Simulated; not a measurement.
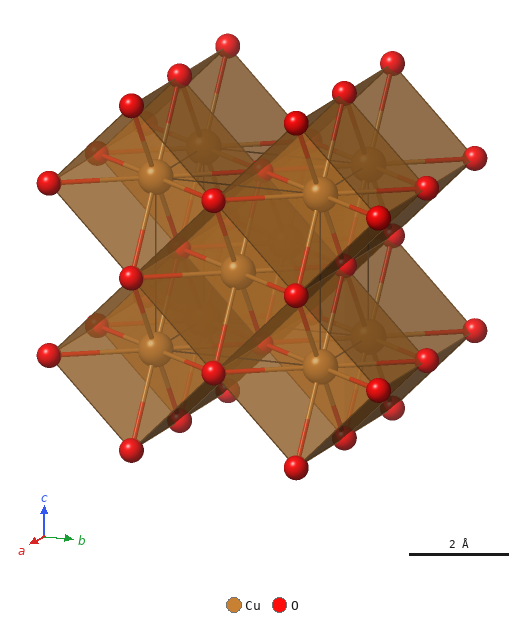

Figure 1. The input geometry (polyhedral view of the reduced cell, seen slightly off an axis; polyhedra are completed across the faces of the cell).

**CuO: single-point calculation (part 1 of 3)**

The run: single-point calculation of CuO (Pm-3m, 4 atoms in the cell). Method and program: DFT r2SCAN, scalar-relativistic, plane waves, PAW, spin-polarised.

The structure was built on a prototype by a generator; it need not be a known phase. It belongs to a series of runs on one base structure; here: random orbitals: harmonics, high filling. Figures and captions count atoms from 1; the log counts them from 0 in places.

### The input
```yaml
crystal:
  lattice:
    - [2.55255061, 0.0, 0.0]
    - [0.0, 2.55255061, 2.55255061]
    - [0.0, 0.0, 5.10510122]
  atoms:
    - { symbol: Cu, position: [0.0, 0.0, 0.0], spin: 1.0 }
    - { symbol: O, position: [0.5, 0.5, 0.0] }
    - { symbol: Cu, position: [0.0, 0.0, 0.5], spin: -1.0 }
    - { symbol: O, position: [0.5, 0.5, 0.5] }
basis:
  ecutwfc: 500
  ecutrho_ratio: 4
kpoints:
  mp_grid: { grid: [7, 7, 7] }
hamiltonian:
  xc: r2scan
  hubbard:
    sites:
      - { site: 0, l: d, u_eff: 0.0, starting_ns: [{ spin: up, occupation_matrix: s0up }, { spin: down, occupation_matrix: s0down }] }
      - { site: 2, l: d, u_eff: 0.0, starting_ns: [{ spin: up, occupation_matrix: s2up }, { spin: down, occupation_matrix: s2down }] }
    occupation_matrices:
      s0up:
        matrix:
          - [0.97, 0.0, 0.0, 0.0, 0.0]
          - [0.0, 0.97, 0.0, 0.0, 0.0]
          - [0.0, 0.0, 0.97, 0.0, 0.0]
          - [0.0, 0.0, 0.0, 0.97, 0.0]
          - [0.0, 0.0, 0.0, 0.0, 0.97]
      s0down:
        matrix:
          - [0.97, 0.0, 0.0, 0.0, 0.0]
          - [0.0, 0.02, 0.0, 0.0, 0.0]
          - [0.0, 0.0, 0.97, 0.0, 0.0]
          - [0.0, 0.0, 0.0, 0.97, 0.0]
          - [0.0, 0.0, 0.0, 0.0, 0.97]
      s2up:
        matrix:
          - [0.97, 0.0, 0.0, 0.0, 0.0]
          - [0.0, 0.97, 0.0, 0.0, 0.0]
          - [0.0, 0.0, 0.97, 0.0, 0.0]
          - [0.0, 0.0, 0.0, 0.97, 0.0]
          - [0.0, 0.0, 0.0, 0.0, 0.02]
      s2down:
        matrix:
          - [0.97, 0.0, 0.0, 0.0, 0.0]
          - [0.0, 0.97, 0.0, 0.0, 0.0]
          - [0.0, 0.0, 0.97, 0.0, 0.0]
          - [0.0, 0.0, 0.0, 0.97, 0.0]
          - [0.0, 0.0, 0.0, 0.0, 0.97]
    ns_hold: { iters: 12 }
scf:
  occupations: { method: gaussian, width: 0.05 }
  lower_state_search: "off"
  max_iter: 150
output:
  forces: true
  stress: true
  eigenvalues: true
  populations: true
  hubbard: { sites: [{ site: 0, l: d }, { site: 2, l: d }] }
  write_density: true
  write_potential: true
  elf: true
  volumetric_format: npy
magnetization:
  spin_polarized: true
```

Hardware: 4 threads of Intel Xeon (Granite Rapids), 32 GiB of memory available, shared host.

Run as:
```bash
dft run input.yaml --threads 4 --pin off --max-ram 6144MiB --backend cpu --events-out ev --progress --plain --runs-dir out
```

### Log
```
Warning: crystal.symmetry: narrowed to the stabiliser of the occupation matrices — unitary ops 16 → 8, anti-unitary 16 → 8; lowered by the specified shells (site 0, l: d), (site 2, l: d); largest admitted image defect 1.1e-15, smallest excluded 9.5e-1 — at a splitting's scale: the group the occupation matrices' own texture admits
Cu: projections on atomic orbitals take those of the free atom [Ne] 3s2 3p6 3d10 4s1, of charge +0.00 (hamiltonian.pseudopotentials.projection_atoms); the dataset's partial waves leave at most 2.0e-6 of an orbital's norm unspanned inside its sphere
O: projections on atomic orbitals take those of the free atom [He] 2s2 2p4, of charge +0.00 (hamiltonian.pseudopotentials.projection_atoms); the dataset's partial waves leave at most 1.9e-8 of an orbital's norm unspanned inside its sphere
Engine: dft, x86_64-unknown-linux-gnu
Pseudopotentials: kind: paw
Pseudopotential: Cu, paw, valence charge 19, recommended cutoff 500 eV (meta_gga), Cu.paw
Pseudopotential: O, paw, valence charge 6, recommended cutoff 500 eV (meta_gga), O.paw
Functional definition: r2SCAN
  parameter k0 = 0.174
  parameter k1 = 0.065
  parameter a1 = 4.9479
  exchange = r2scan_x(k0 = k0, k1 = k1, a1 = a1)
  correlation = r2scan_c
Crystal: 4 atoms, lattice volume = 33.262 Å³
Basis set: ecut = 500 eV, 865 PW (Γ), exchange–correlation on 80×108×160 points (64 copies of the dense FFT grid, shifted against one another)
Bands: 32, of which v1, the nominal top of the filled ones, is band 25 counted from 1 (24 counted from 0)
Symmetry: 8 space group operations
k-points: 64 of 343
Non-local potential: Cu, projectors of the file, l = 0: 3, l = 1: 2, l = 2: 3, l = 3: 1
Non-local potential: O, projectors of the file, l = 0: 2, l = 1: 2, l = 2: 1
PAW form: soft (Blöchl's): semilocal exchange-correlation on the pseudo side does not see the compensation charge
PAW frozen core: Cu, regenerated for the run's functional (the file was generated under x = pbe(κ = 0.804, μ = 0.2195149727645171), c = pbe(β = 0.06672455060314922))
PAW frozen core: O, regenerated for the run's functional (the file was generated under x = pbe(κ = 0.804, μ = 0.2195149727645171), c = pbe(β = 0.06672455060314922))
PAW one-centre angular grid: Cu, 590 points (default); XC on 160 Gauss nodes
PAW one-centre angular grid: O, 302 points (default); XC on 160 Gauss nodes
Initial density: superposition of atomic densities (chi_scale 0.1, normalization cell, long waves kept (reshape's long-wave potential 0.00 eV rms))
Starting moments: Σ|m| = 2 μB on 2 of 4 sites
Initial wavefunctions: pseudopotential atomic-orbital guess
Functional: x = r2scan, c = r2scan; τ floored in thin density (d = 2e-4 eV/Å³)
```

The run behind this (4 atoms in its input) took 10 s on 4 threads of Intel Xeon 6975P-C (Granite Rapids). The machine was shared with other jobs. The program was a development build.
